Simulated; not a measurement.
Input

```
crystal:
  lattice:
    - [4.6483207043, 0.0, 0.0]
    - [0.0, 4.6483207043, 0.0]
    - [0.0, 0.0, 6.5494635341]
  atoms:
    - { symbol: Cd, position: [0.0, 0.0, 0.0] }
    - { symbol: Te, position: [0.0, 0.5, 0.2488625337] }
    - { symbol: Hg, position: [0.5, 0.5, 0.5] }
    - { symbol: Te, position: [0.5, 0.0, 0.7511374663] }
kpoints:
  mp_grid: { grid: [4, 4, 2] }
hamiltonian:
  xc: hse06
scf:
  occupations: { method: fermi_dirac, width: 0.02 }
  n_extra_bands: 5
output:
  forces: true
  stress: true
  eigenvalues: true
  write_density: true
  write_potential: true
  elf: true
  volumetric_format: npy
```

Command:

```sh
dft run input.yaml --threads 4 --pin off --max-ram 3686MiB --backend cpu --events-out ev --progress --plain --runs-dir out
```

Below, planes, directions and counts refer to the conventional cell (a = 4.65 Å, b = 4.65 Å, c = 6.55 Å, α = 90.00°, β = 90.00°, γ = 90.00°).

Space group P-4m2; started from the ordered alloy on zincblende lattice prototype, which need not be the ambient phase.

Method: DFT, HSE06, plane waves, PAW.

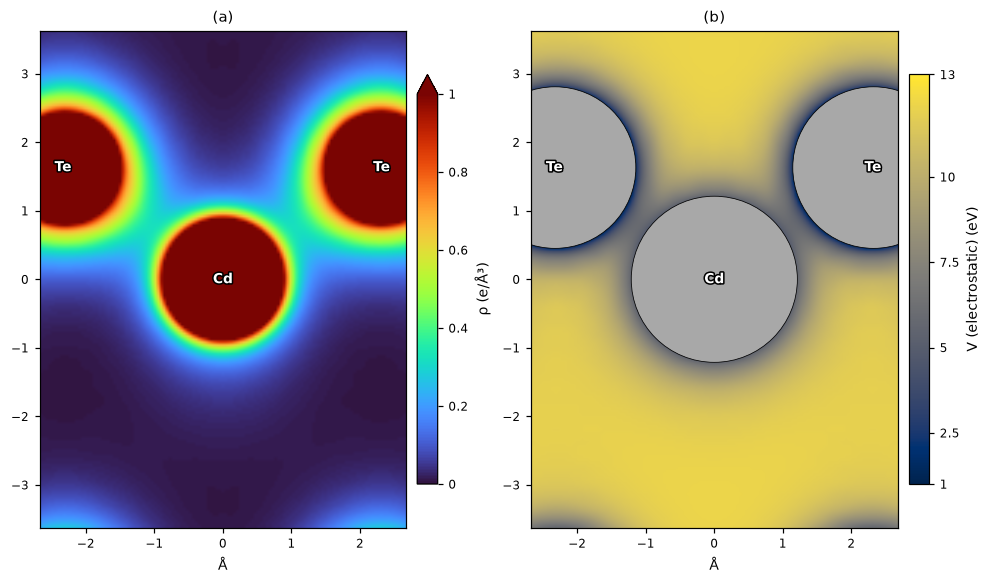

CdHgTe$_{2}$. (a) valence charge density (pseudo); (b) electrostatic potential (local pseudopotential plus Hartree) felt by an electron on the (100) plane of the conventional cell. Grey discs cover the atomic cores in the potential map.

In a PAW calculation such maps are meaningful between the atoms, not at the nuclei.

> Describe what can be read from this map.

The plane passes through Cd and Te nuclei. Cd–Te (2.84 Å): the density is about 0.34 e/Å³ at the midpoint. Between the atoms the lowest density in this plane is 0.005 e/Å³. Outside the cores the potential energy rises away from the atoms and is highest about 2.8 Å from the nearest atoms; its zero is arbitrary.

> Metal or insulator at this level of theory?

It is gapped, with a Kohn–Sham gap of 0.67 eV at the computed k-points (the band edges may lie off the mesh, which would make the gap smaller).

Time and hardware: the HSE06 single point behind this (4 atoms in its input) took 58 s (wall time) on 4 threads of Arm Neoverse N1, with a peak memory of 2 GiB. The host was shared, and the program was a development build.
